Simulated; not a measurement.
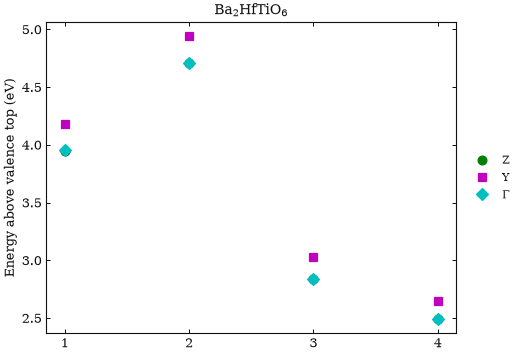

Lowest conduction level at each named k point, counted from the valence-band top at S, by several methods on one cell of Ba2HfTiO6, space group Pmm2 (No. 25), 10 atoms in the cell, relaxed with r2SCAN; a = 4.10 Å, b = 8.11 Å, c = 4.16 Å, α = 90.00°, β = 90.00°, γ = 90.00°. All runs are without spin-orbit coupling and carry no moments. In reduced coordinates of the cell that was run, Z is (0, −0.5, 0), Y is (0, 0, −0.5) and S is (−0.5, 0, −0.5).

### Which column is which method? They are r2SCAN, PBE, HSE06 and PBE0.

1 is HSE06; 2 is PBE0; 3 is r2SCAN; 4 is PBE.

```
method  program  Z (eV)  Y (eV)  Γ (eV)
   PBE  unnamed    2.49    2.65    2.49
r2SCAN  unnamed    2.84    3.03    2.84
 HSE06  unnamed    3.95    4.18    3.96
  PBE0  unnamed    4.71    4.94    4.71
```

### Does HSE06 shift these levels rigidly from PBE?

The shifts are +1.46 eV at Z, +1.53 eV at Y and +1.47 eV at Γ, and at points that aren't plotted +1.56 eV (T), +1.52 eV (X), +1.67 eV (S), +1.54 eV (U) and +1.67 eV (R): over the named points that both runs hold, a spread of 0.21 eV on a mean of 1.55 eV, so one shift describes them only roughly.

Settings. PBE: built-in PAW set, 6×4×6 k mesh, 420 eV cutoff, Fermi-Dirac smearing of 0.02 eV. r2SCAN: built-in PAW set, 6×4×6 k mesh, 500 eV cutoff, fixed occupations. HSE06: built-in PAW set, 4×2×4 k mesh, 420 eV cutoff, fixed occupations. PBE0: built-in PAW set, 4×2×4 k mesh, 420 eV cutoff, fixed occupations.

Spin-orbit coupling is left out, which matters for Hf. The cell was built by a generator and needn't be a form met in nature. r2SCAN, HSE06 and PBE0: the PAW data sets were made with another functional. LDA, GGA and most meta-GGA functionals understate gaps. In reduced coordinates of the cell that was run, T is (0, −0.5, −0.5), X is (−0.5, 0, 0), S is (−0.5, 0, −0.5), U is (−0.5, −0.5, 0) and R is (−0.5, −0.5, −0.5).

Wall time of the runs with 10 atoms in the input: PBE band structure, 34 s on 2 threads; r2SCAN single point, 39 s on 2 threads; PBE0 single point, 60 s on one NVIDIA H100 GPU, with 2 threads; HSE06 single point, 89 s on one NVIDIA H100 GPU, with 2 threads. They ran on 2 threads of AMD EPYC 7R13 (Zen 3), plus one NVIDIA H100 GPU for 2 of the runs. The times give a sense of scale, and aren't a controlled comparison. The hosts were shared, so the times are rough. The program was a development build.
